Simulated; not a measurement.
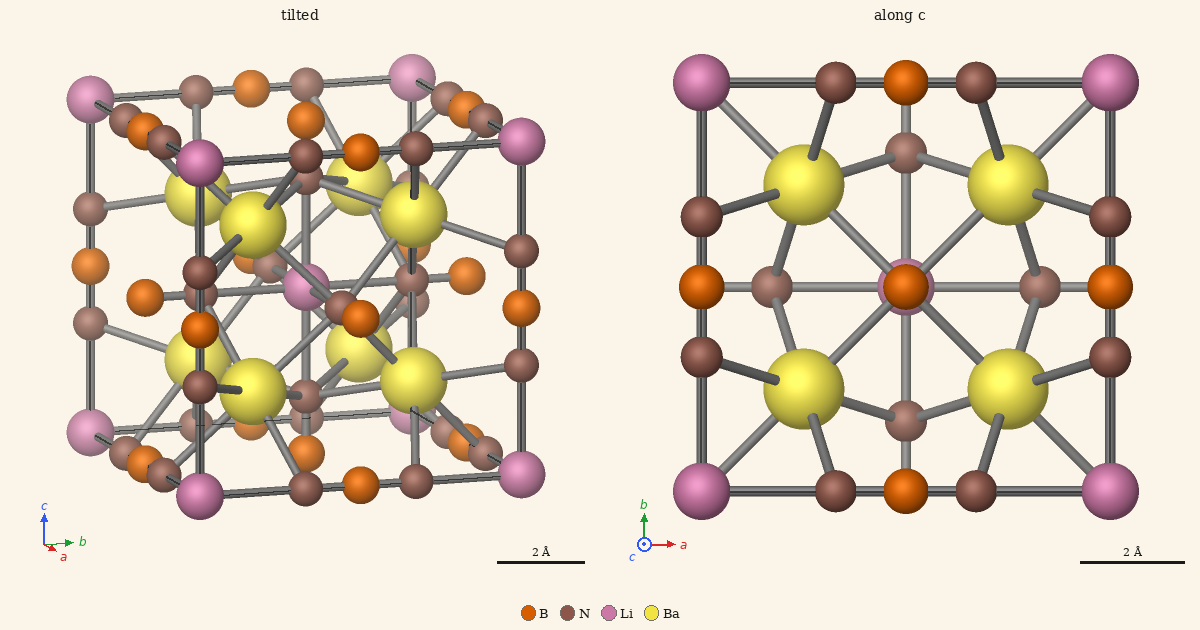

Crystal structure, ball-and-stick style, seen slightly off an axis and along the c axis. Thin lines show the conventional unit cell, with boundary atoms drawn in all their periodic places. Cell: a = 7.86 Å, b = 7.86 Å, c = 7.86 Å, α = 90.00°, β = 90.00°, γ = 90.00°.

The cell started as a generated cell, made by putting these elements into a known structure type (the compound may or may not exist in this form). This is the structure after a relaxation with DFT, PAW plane waves, r2SCAN.

Explain the picture.

The material is Ba4LiB3N6. Its lattice is body-centred cubic, its space group Im-3m (No. 229). Content of the cell: 8 Ba, 2 Li, 6 B, 12 N (Z = 2). Numbers of contacts at bonding distance: Ba 6, Li 6, B 2 and N 6.

Results below were computed with an electronic-structure code, DFT, PAW plane waves, r2SCAN; the settings were plane waves up to 500 eV, k-points about 0.23 Å⁻¹ apart, Gaussian smearing of 0.069 eV, no spin polarisation.

How large a gap does the method give, if there is one?

A semiconductor at this level, with a gap of 2.72 eV on the k-mesh.

What net charge does each kind of atom have (Bader)?

Ba +1.50 e; Li +0.92 e; B +2.07 e; N -2.18 e.

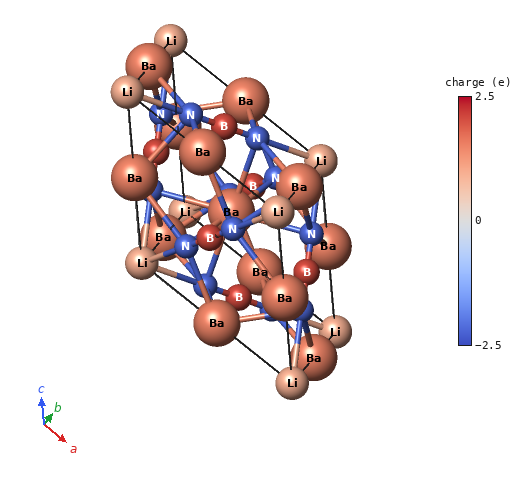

The atoms coloured by those charges. The run's cell of 14 atoms is drawn, so axes and origin can differ from the first picture.

Are forces and stress small enough to call this relaxed?

Yes. All forces vanish to within 0.01 eV/Å. The pressure is 0.0 GPa, close to zero.

Timing: the run behind this (14 atoms in its input) took 2.6 min on 2 threads of Arm Neoverse V1. The command was `dft run input.yaml --threads 2 --pin off --max-ram 3584MiB --backend cpu --events-out ev --progress --plain --runs-dir out`. The host was shared, so the time is rough. The program was a development build.
